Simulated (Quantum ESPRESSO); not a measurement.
PtS: single-point calculation

The run: single-point calculation of PtS (Fm-3m, 2 atoms in the cell). Method and program: Kohn-Sham DFT of a periodic cell, PBE, SSSP 1.3 efficiency PBE, no spin polarisation (Quantum ESPRESSO 7.5).

The structure was built on a prototype by a generator; it need not be a known phase. The volume is scaled by 0.96.

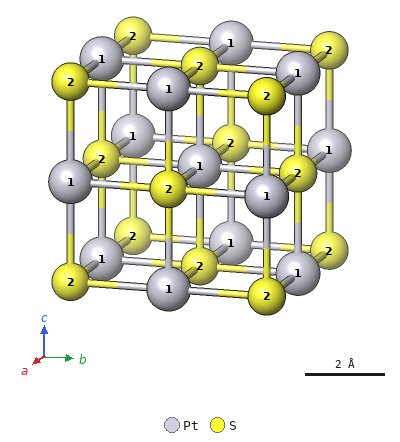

Fig. 1: The input geometry (ball-and-stick view of the cell 4 times as large as that of the calculation, set on its symmetry axes, seen slightly off an axis; atoms are numbered from 1 in the order of the input). Near neighbours in the crystal (not all of them lie inside the picture): Pt has 6 S at 2.63 Å; S has 6 Pt at 2.63 Å.

**Input**
```
&CONTROL
  calculation = 'scf'
  prefix = 'pwscf'
  outdir = './tmp'
  pseudo_dir = './pseudo'
  tprnfor = .true.
  tstress = .true.
  disk_io = 'nowf'
/
&SYSTEM
  ibrav = 0
  nat = 2
  ntyp = 2
  ecutwfc = 55
  ecutrho = 440
  nbnd = 18
  occupations = 'smearing'
  smearing = 'fd'
  degauss = 0.00367493
/
&ELECTRONS
  conv_thr = 4d-10
  electron_maxstep = 120
  mixing_beta = 0.5
/
ATOMIC_SPECIES
Pt   195.0840 pt_pbe_v1.4.uspp.F.UPF
S     32.0600 s_pbe_v1.4.uspp.F.UPF
CELL_PARAMETERS angstrom
   0.0000000000    2.6314977851    2.6314977851
   2.6314977851    0.0000000000    2.6314977851
   2.6314977851    2.6314977851    0.0000000000
ATOMIC_POSITIONS crystal
Pt     0.5000000000    0.5000000000    0.5000000000
S      0.0000000000    0.0000000000    0.0000000000
K_POINTS automatic
9 9 9 0 0 0
```

Hardware: 1 thread of Arm Neoverse V1, 24 GiB of memory available, shared host.

Launched with:
```bash
OMP_NUM_THREADS=1 pw.x -in pw.in > pw.out
```

**Log**
```
This program is part of the open-source Quantum ESPRESSO suite
     for quantum simulation of materials; please cite
         "P. Giannozzi et al., J. Phys.:Condens. Matter 21 395502 (2009);
         "P. Giannozzi et al., J. Phys.:Condens. Matter 29 465901 (2017);
         "P. Giannozzi et al., J. Chem. Phys. 152 154105 (2020);
          URL
     in publications or presentations arising from this work. More details at

     Message from routine setup:
     using ibrav=0 with symmetry is DISCOURAGED, use correct ibrav instead

     G-vector sticks info
     --------------------
     sticks:   dense  smooth     PW     G-vecs:    dense   smooth      PW
     Sum        1507     745    235                38421    13539    2277

     Using Slab Decomposition

     bravais-lattice index     =            0
     lattice parameter (alat)  =       7.0326  a.u.
     unit-cell volume          =     245.9437 (a.u.)^3
     number of atoms/cell      =            2
     number of atomic types    =            2
     number of electrons       =        22.00
     number of Kohn-Sham states=           18
     kinetic-energy cutoff     =      55.0000  Ry
     charge density cutoff     =     440.0000  Ry
     scf convergence threshold =      4.0E-10
     mixing beta               =       0.5000
     number of iterations used =            8  plain     mixing
     Exchange-correlation=  SLA  PW   PBX  PBC
                           (   1   4   3   4   0   0   0)

     celldm(1)=   7.032616  celldm(2)=   0.000000  celldm(3)=   0.000000
     celldm(4)=   0.000000  celldm(5)=   0.000000  celldm(6)=   0.000000

     crystal axes: (cart. coord. in units of alat)
               a(1) = (   0.000000   0.707107   0.707107 )
               a(2) = (   0.707107   0.000000   0.707107 )
               a(3) = (   0.707107   0.707107   0.000000 )

     reciprocal axes: (cart. coord. in units 2 pi/alat)
               b(1) = ( -0.707107  0.707107  0.707107 )
               b(2) = (  0.707107 -0.707107  0.707107 )
               b(3) = (  0.707107  0.707107 -0.707107 )

     PseudoPot. # 1 for Pt read from file:
     pt_pbe_v1.4.uspp.F.UPF
     Pseudo is Ultrasoft + core correction, Zval = 16.0
     Generated by new atomic code, or converted to UPF format
     Using radial grid of  985 points,  6 beta functions with:
                l(1) =   0
                l(2) =   0
                l(3) =   1
                l(4) =   1
                l(5) =   2
                l(6) =   2
     Q(r) pseudized with  8 coefficients,  rinner =    1.300   1.300   1.300
                                                       1.300   1.300

     PseudoPot. # 2 for S  read from file:
     s_pbe_v1.4.uspp.F.UPF
     Pseudo is Ultrasoft + core correction, Zval =  6.0
     Generated by new atomic code, or converted to UPF format
     Using radial grid of  907 points,  6 beta functions with:
                l(1) =   0
                l(2) =   0
                l(3) =   1
                l(4) =   1
                l(5) =   2
                l(6) =   2
     Q(r) pseudized with  8 coefficients,  rinner =    1.300   1.300   1.300
                                                       1.300   1.300

     atomic species   valence    mass     pseudopotential
     Pt               16.00   195.08400     Pt( 1.00)
     S                 6.00    32.06000     S ( 1.00)

     48 Sym. Ops., with inversion, found

   Cartesian axes

     site n.     atom                  positions (alat units)
         1        Pt     tau(   1) = (   0.7071068   0.7071068   0.7071068  )
         2        S      tau(   2) = (   0.0000000   0.0000000   0.0000000  )

     number of k points=    35  Fermi-Dirac smearing, width (Ry)=  0.0037
                       cart. coord. in units 2pi/alat
        k(    1) = (   0.0000000   0.0000000   0.0000000), wk =   0.0027435
        k(    2) = (   0.0785674   0.0785674  -0.0785674), wk =   0.0219479
        k(    3) = (   0.1571348   0.1571348  -0.1571348), wk =   0.0219479
        k(    4) = (   0.2357023   0.2357023  -0.2357023), wk =   0.0219479
        k(    5) = (   0.3142697   0.3142697  -0.3142697), wk =   0.0219479
        k(    6) = (   0.1571348   0.0000000  -0.0000000), wk =   0.0164609
        k(    7) = (   0.2357023   0.0785674  -0.0785674), wk =   0.0658436
        k(    8) = (   0.3142697   0.1571348  -0.1571348), wk =   0.0658436
        k(    9) = (   0.3928371   0.2357023  -0.2357023), wk =   0.0658436
        k(   10) = (  -0.2357023  -0.3928371   0.3928371), wk =   0.0658436
        k(   11) = (  -0.1571348  -0.3142697   0.3142697), wk =   0.0658436
        k(   12) = (  -0.0785674  -0.2357023   0.2357023), wk =   0.0658436
        k(   13) = (  -0.0000000  -0.1571348   0.1571348), wk =   0.0329218
        k(   14) = (   0.3142697   0.0000000  -0.0000000), wk =   0.0164609
        k(   15) = (   0.3928371   0.0785674  -0.0785674), wk =   0.0658436
        k(   16) = (   0.4714045   0.1571348  -0.1571348), wk =   0.0658436
        k(   17) = (  -0.1571348  -0.4714045   0.4714045), wk =   0.0658436
        k(   18) = (  -0.0785674  -0.3928371   0.3928371), wk =   0.0658436
        k(   19) = (  -0.0000000  -0.3142697   0.3142697), wk =   0.0329218
        k(   20) = (   0.4714045   0.0000000  -0.0000000), wk =   0.0164609
        k(   21) = (   0.5499719   0.0785674  -0.0785674), wk =   0.0658436
        k(   22) = (  -0.0785674  -0.5499719   0.5499719), wk =   0.0658436
        k(   23) = (  -0.0000000  -0.4714045   0.4714045), wk =   0.0329218
        k(   24) = (   0.6285394   0.0000000  -0.0000000), wk =   0.0164609
        k(   25) = (  -0.0000000  -0.6285394   0.6285394), wk =   0.0329218
        k(   26) = (   0.3142697   0.1571348  -0.0000000), wk =   0.0658436
        k(   27) = (   0.3928371   0.2357023  -0.0785674), wk =   0.1316872
        k(   28) = (  -0.2357023  -0.3928371   0.5499719), wk =   0.1316872
        k(   29) = (   0.4714045   0.1571348  -0.0000000), wk =   0.0658436
        k(   30) = (  -0.1571348  -0.4714045   0.6285394), wk =   0.1316872
        k(   31) = (  -0.0785674  -0.3928371   0.5499719), wk =   0.1316872
        k(   32) = (  -0.0000000  -0.3142697   0.4714045), wk =   0.0658436
        k(   33) = (  -0.0785674  -0.5499719   0.7071068), wk =   0.0658436
        k(   34) = (  -0.0000000  -0.4714045   0.6285394), wk =   0.0658436
        k(   35) = (  -0.0785674  -0.3928371   0.7071068), wk =   0.0658436

     Dense  grid:    38421 G-vectors     FFT dimensions: (  48,  48,  48)

     Smooth grid:    13539 G-vectors     FFT dimensions: (  36,  36,  36)

     Initial potential from superposition of free atoms

     starting charge      21.5000, renormalised to      22.0000

     negative rho (up, down):  1.896E-01 0.000E+00
     Starting wfcs are   16 randomized atomic wfcs +    2 random wfcs

     Self-consistent Calculation

     iteration #  1     ecut=    55.00 Ry     beta= 0.50
     Davidson diagonalization with overlap
     ethr =  1.00E-02,  avg # of iterations =  5.5

     negative rho (up, down):  1.758E-01 0.000E+00

     total energy              =    -234.14587312 Ry
     estimated scf accuracy    <       1.44960635 Ry

     iteration #  2     ecut=    55.00 Ry     beta= 0.50
     Davidson diagonalization with overlap
     ethr =  6.59E-03,  avg # of iterations =  2.0

     negative rho (up, down):  1.792E-01 0.000E+00

     total energy              =    -234.56343242 Ry
     estimated scf accuracy    <       1.25161196 Ry

     iteration #  3     ecut=    55.00 Ry     beta= 0.50
     Davidson diagonalization with overlap
     ethr =  5.69E-03,  avg # of iterations =  1.0

     negative rho (up, down):  1.782E-01 0.000E+00

     total energy              =    -234.77122345 Ry
     estimated scf accuracy    <       0.00207703 Ry

     iteration #  4     ecut=    55.00 Ry     beta= 0.50
     Davidson diagonalization with overlap
     ethr =  9.44E-06,  avg # of iterations =  5.9

     negative rho (up, down):  1.783E-01 0.000E+00

     total energy              =    -234.77301509 Ry
     estimated scf accuracy    <       0.00056451 Ry

     iteration #  5     ecut=    55.00 Ry     beta= 0.50
     Davidson diagonalization with overlap
     ethr =  2.57E-06,  avg # of iterations =  1.9

     negative rho (up, down):  1.783E-01 0.000E+00

     total energy              =    -234.77310017 Ry
     estimated scf accuracy    <       0.00008565 Ry

     iteration #  6     ecut=    55.00 Ry     beta= 0.50
     Davidson diagonalization with overlap
     ethr =  3.89E-07,  avg # of iterations =  2.0

     negative rho (up, down):  1.784E-01 0.000E+00

     total energy              =    -234.77312041 Ry
     estimated scf accuracy    <       0.00000499 Ry

     iteration #  7     ecut=    55.00 Ry     beta= 0.50
     Davidson diagonalization with overlap
     ethr =  2.27E-08,  avg # of iterations =  2.7

     negative rho (up, down):  1.784E-01 0.000E+00

     total energy              =    -234.77312187 Ry
     estimated scf accuracy    <       0.00000005 Ry

     iteration #  8     ecut=    55.00 Ry     beta= 0.50
     Davidson diagonalization with overlap
     ethr =  2.42E-10,  avg # of iterations =  4.4

     negative rho (up, down):  1.784E-01 0.000E+00

     total energy              =    -234.77312195 Ry
     estimated scf accuracy    <          1.1E-09 Ry

     iteration #  9     ecut=    55.00 Ry     beta= 0.50
     Davidson diagonalization with overlap
     ethr =  5.04E-12,  avg # of iterations =  2.9

     negative rho (up, down):  1.784E-01 0.000E+00

     End of self-consistent calculation

          k = 0.0000 0.0000 0.0000 (  1687 PWs)   bands (ev):

   -39.6054 -39.6054 -39.6054  -1.9867   9.7200   9.7200   9.7393   9.7393
     9.7393  10.6991  10.6991  10.6991  13.6974  23.4475  23.6089  23.6089
    23.6089  26.6908

          k = 0.0786 0.0786-0.0786 (  1705 PWs)   bands (ev):

   -39.6069 -39.6056 -39.6056  -1.8559   9.0569   9.0569   9.0918   9.8381
     9.8381  10.5201  11.5199  11.5199  14.6184  22.0082  23.2201  23.2201
    24.4716  25.1878

          k = 0.1571 0.1571-0.1571 (  1684 PWs)   bands (ev):

   -39.6107 -39.6062 -39.6062  -1.4941   7.6676   8.2690   8.2690  10.1100
    10.1100  10.6094  12.7427  12.7427  16.1245  20.3048  21.7906  21.7906
    24.6765  24.6771

          k = 0.2357 0.2357-0.2357 (  1688 PWs)   bands (ev):

   -39.6151 -39.6068 -39.6068  -1.0082   6.3351   7.7075   7.7075  10.4522
    10.4522  10.8786  13.9146  13.9146  16.7122  19.6492  20.1900  20.1900
    24.6997  24.6997

          k = 0.3143 0.3143-0.3143 (  1685 PWs)   bands (ev):

   -39.6180 -39.6073 -39.6073  -0.6242   5.5086   7.4190   7.4190  10.6996
    10.6996  11.1432  14.7435  14.7435  16.2068  19.1090  19.1090  20.1589
    24.7861  24.7861

          k = 0.1571 0.0000-0.0000 (  1719 PWs)   bands (ev):

   -39.6069 -39.6060 -39.6060  -1.8170   8.3765   9.4657   9.4657   9.6322
     9.7729  11.0686  11.0686  11.3317  15.0493  22.3585  22.8941  22.8941
    22.9449  25.3166

          k = 0.2357 0.0786-0.0786 (  1694 PWs)   bands (ev):

   -39.6097 -39.6067 -39.6064  -1.5457   7.5400   8.7204   8.8094   9.7877
    10.0930  10.8504  11.7513  12.4595  16.3824  20.5238  21.5116  22.2075
    23.3340  26.2879

          k = 0.3143 0.1571-0.1571 (  1689 PWs)   bands (ev):

   -39.6137 -39.6073 -39.6071  -1.1195   6.6439   7.8704   8.1108  10.0799
    10.4794  10.9390  12.7383  13.6442  17.3233  18.7028  20.7737  21.1664
    23.9357  25.7167

          k = 0.3928 0.2357-0.2357 (  1693 PWs)   bands (ev):

   -39.6169 -39.6079 -39.6077  -0.7109   5.8478   7.4583   7.6387  10.4381
    10.7321  11.1018  13.7540  14.2216  17.1402  17.9448  20.1260  20.8239
    24.6068  25.2878

          k =-0.2357-0.3928 0.3928 (  1707 PWs)   bands (ev):

   -39.6179 -39.6084 -39.6076  -0.5740   5.5866   7.4354   7.4368  10.6838
    10.7182  11.1284  13.8909  14.5896  16.8022  18.2885  19.4497  20.8424
    24.7303  25.2444

          k =-0.1571-0.3143 0.3143 (  1695 PWs)   bands (ev):

   -39.6160 -39.6083 -39.6070  -0.8207   6.0404   7.5072   7.7497  10.4701
    10.5912  11.0445  13.0750  14.7070  17.1125  18.8674  19.6648  20.5082
    24.1793  25.6756

          k =-0.0786-0.2357 0.2357 (  1691 PWs)   bands (ev):

   -39.6124 -39.6077 -39.6063  -1.2609   6.9835   7.8397   8.3532  10.1473
    10.3258  10.8993  12.0878  13.9010  17.0025  19.6217  20.7591  20.9648
    23.7767  25.6730

          k =-0.0000-0.1571 0.1571 (  1707 PWs)   bands (ev):

   -39.6088 -39.6066 -39.6058  -1.6526   8.0886   8.3920   9.0147   9.9075
    10.0454  10.8714  11.2482  12.6914  15.7186  21.3835  21.4485  22.8401
    23.5586  25.5991

          k = 0.3143 0.0000-0.0000 (  1708 PWs)   bands (ev):

   -39.6104 -39.6075 -39.6075  -1.4018   7.0629   9.2002   9.2002   9.3725
     9.9098  11.4672  11.4672  11.7881  16.9577  19.8452  21.6890  22.3420
    22.3420  27.4808

          k = 0.3928 0.0786-0.0786 (  1693 PWs)   bands (ev):

   -39.6131 -39.6084 -39.6083  -1.1108   6.6761   8.4897   8.6937   9.6375
    10.3652  11.2003  11.7810  12.6997  16.3138  19.7240  21.1905  22.1597
    23.2475  27.0144

          k = 0.4714 0.1571-0.1571 (  1689 PWs)   bands (ev):

   -39.6156 -39.6096 -39.6087  -0.7851   6.3912   7.7200   8.0905   9.9913
    10.7717  11.1324  12.4753  13.2487  15.8315  19.1506  21.3087  21.6601
    24.6930  26.1768

          k =-0.1571-0.4714 0.4714 (  1702 PWs)   bands (ev):

   -39.6166 -39.6108 -39.6085  -0.5884   6.1295   7.4669   7.6843  10.4091
    10.7943  11.0764  12.7671  13.4830  16.4313  18.7364  20.9719  21.1613
    25.0416  25.6516

          k =-0.0786-0.3928 0.3928 (  1698 PWs)   bands (ev):

   -39.6157 -39.6111 -39.6078  -0.6483   6.0728   7.5140   7.7070  10.5823
    10.6940  11.0737  12.0749  14.4248  17.2159  18.7393  20.2879  20.5182
    24.1181  26.0592

          k =-0.0000-0.3143 0.3143 (  1696 PWs)   bands (ev):

   -39.6140 -39.6099 -39.6069  -0.9279   6.3819   7.5747   8.1167  10.3219
    10.6112  11.2082  11.6299  14.6542  17.8451  18.6601  20.1933  20.2311
    23.6778  26.1992

          k = 0.4714 0.0000-0.0000 (  1696 PWs)   bands (ev):

   -39.6144 -39.6092 -39.6092  -0.9921   6.6829   9.0953   9.1938   9.1938
    10.0706  11.4160  11.4160  12.1365  14.7225  21.3567  21.3754  22.9740
    22.9740  27.8911

          k = 0.5500 0.0786-0.0786 (  1695 PWs)   bands (ev):

   -39.6159 -39.6103 -39.6097  -0.8145   6.8280   8.3816   8.7494   9.5779
    10.6428  11.1712  11.4328  12.3797  14.0118  20.8692  21.7575  23.3077
    24.4543  27.1906

          k =-0.0786-0.5500 0.5500 (  1696 PWs)   bands (ev):

   -39.6159 -39.6122 -39.6095  -0.6527   6.9948   7.5651   8.1549   9.9540
    10.9058  11.1235  11.8617  12.1740  14.9619  20.2226  21.5299  22.9256
    25.3889  25.5225

          k =-0.0000-0.4714 0.4714 (  1700 PWs)   bands (ev):

   -39.6143 -39.6140 -39.6088  -0.5828   6.5051   7.5431   7.7309  10.4124
    10.7604  11.2898  11.4370  13.3682  16.2326  19.6365  20.7849  21.7139
    24.4777  25.5782

          k = 0.6285 0.0000-0.0000 (  1704 PWs)   bands (ev):

   -39.6170 -39.6104 -39.6104  -0.7929   7.1339   8.9235   9.3484   9.3484
    10.1788  11.1134  11.1134  11.8285  12.9648  21.2275  22.7124  24.7034
    24.7034  27.2924

          k =-0.0000-0.6285 0.6285 (  1694 PWs)   bands (ev):

   -39.6169 -39.6111 -39.6103  -0.7316   7.3060   8.3068   8.8139   9.5668
    10.9489  11.0179  11.1050  11.5324  13.5521  20.9975  22.4132  24.7639
    25.3862  27.0076

          k = 0.3143 0.1571-0.0000 (  1689 PWs)   bands (ev):

   -39.6119 -39.6082 -39.6068  -1.2565   6.9053   8.1765   8.6083   9.9450
    10.3158  11.1509  11.5252  13.3444  17.2750  19.1782  20.7804  21.8747
    23.2533  26.2972

          k = 0.3928 0.2357-0.0786 (  1693 PWs)   bands (ev):

   -39.6148 -39.6094 -39.6075  -0.8872   6.3529   7.6768   8.0743  10.1958
    10.6382  11.1181  12.0743  14.0806  17.2641  18.4020  20.5539  21.2633
    23.8442  26.2503

          k =-0.2357-0.3928 0.5500 (  1693 PWs)   bands (ev):

   -39.6167 -39.6100 -39.6081  -0.6147   5.9842   7.4771   7.6447  10.4941
    10.7500  11.0795  12.8792  13.8350  17.4393  17.8677  20.4878  21.0408
    24.5949  26.0352

          k = 0.4714 0.1571-0.0000 (  1693 PWs)   bands (ev):

   -39.6148 -39.6100 -39.6088  -0.8824   6.5877   8.1672   8.3878   9.9437
    10.5734  11.2597  11.4457  13.0792  15.3717  20.1926  20.7812  22.9509
    23.5714  26.8723

          k =-0.1571-0.4714 0.6285 (  1693 PWs)   bands (ev):

   -39.6156 -39.6114 -39.6093  -0.6709   6.6261   7.6534   7.9953  10.2204
    10.8401  11.0900  11.8084  12.6883  15.8896  19.6844  20.9143  22.3187
    24.6489  26.5760

          k =-0.0786-0.3928 0.5500 (  1689 PWs)   bands (ev):

   -39.6153 -39.6126 -39.6091  -0.5827   6.5060   7.5580   7.6979  10.5182
    10.7221  11.0824  11.9061  12.7839  16.9053  19.1075  20.9050  21.4128
    24.7190  26.2659

          k =-0.0000-0.3143 0.4714 (  1696 PWs)   bands (ev):

   -39.6150 -39.6119 -39.6084  -0.6703   6.3123   7.5823   7.8448  10.5003
    10.7513  11.1834  11.5086  13.7396  17.3227  18.6037  20.3915  21.4507
    24.0860  26.2543

          k =-0.0786-0.5500 0.7071 (  1693 PWs)   bands (ev):

   -39.6163 -39.6111 -39.6103  -0.7152   7.1402   8.1545   8.3032  10.0516
    10.8172  11.0755  11.1222  11.8459  14.3357  20.8857  21.7019  23.6380
    25.0877  26.7076

          k =-0.0000-0.4714 0.6285 (  1690 PWs)   bands (ev):

   -39.6154 -39.6127 -39.6101  -0.6248   7.3028   7.4275   7.9991  10.2430
    10.9450  11.1897  11.4023  11.6452  15.6402  20.4543  21.3540  22.1766
    25.6016  26.1232

          k =-0.0786-0.3928 0.7071 (  1691 PWs)   bands (ev):

   -39.6147 -39.6131 -39.6102  -0.5978   6.9817   7.6168   7.7420  10.7056
    10.8013  11.1602  11.1840  11.8350  16.8270  19.9923  20.6892  21.4973
    25.4549  26.6707

     the Fermi energy is    12.5692 ev

!    total energy              =    -234.77312195 Ry
     estimated scf accuracy    <          5.5E-11 Ry
     smearing contrib. (-TS)   =      -0.00055640 Ry
     internal energy E=F+TS    =    -234.77256555 Ry

     The total energy is F=E-TS. E is the sum of the following terms:
     one-electron contribution =     -54.48130849 Ry
     hartree contribution      =      40.56213901 Ry
     xc contribution           =     -65.20614584 Ry
     ewald contribution        =    -155.64725023 Ry

     convergence has been achieved in   9 iterations

     negative rho (up, down):  1.784E-01 0.000E+00

     Forces acting on atoms (cartesian axes, Ry/au):

     atom    1 type  1   force =    -0.00000000    0.00000000    0.00000000
     atom    2 type  2   force =    -0.00000000    0.00000000    0.00000000

     Total force =     0.000000     Total SCF correction =     0.000000

     Computing stress (Cartesian axis) and pressure

     negative rho (up, down):  1.784E-01 0.000E+00
          total   stress  (Ry/bohr**3)                   (kbar)     P=     -136.99
  -0.00093121  -0.00000000  -0.00000000         -136.99       -0.00       -0.00
  -0.00000000  -0.00093121  -0.00000000           -0.00     -136.99       -0.00
  -0.00000000  -0.00000000  -0.00093121           -0.00       -0.00     -136.99

=------------------------------------------------------------------------------=
   JOB DONE.
=------------------------------------------------------------------------------=
```

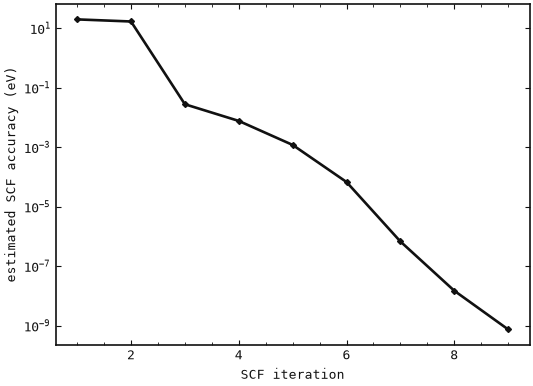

Fig. 2: Convergence of the self-consistent field: estimated SCF accuracy against the iteration. The field takes 9 iterations in all.

**Summary**

- outcome: converged
- space group (tolerance 0.01 Å): Fm-3m (225)
- electrons treated: 22
- free energy: −3194.2511 eV
- Fermi energy: 12.569 eV
- gap on the k-point mesh: none (metallic)
- pressure: −13.70 GPa
- largest force (length of the vector): under 0.001 eV/Å
- wall time: 27 s
- peak memory: 0.18 GiB

Notes on the run: negative rho. Spin–orbit coupling is left out, which matters for Pt. The cell is under a tension of 13.7 GPa at this level, so it is not at its equilibrium volume.
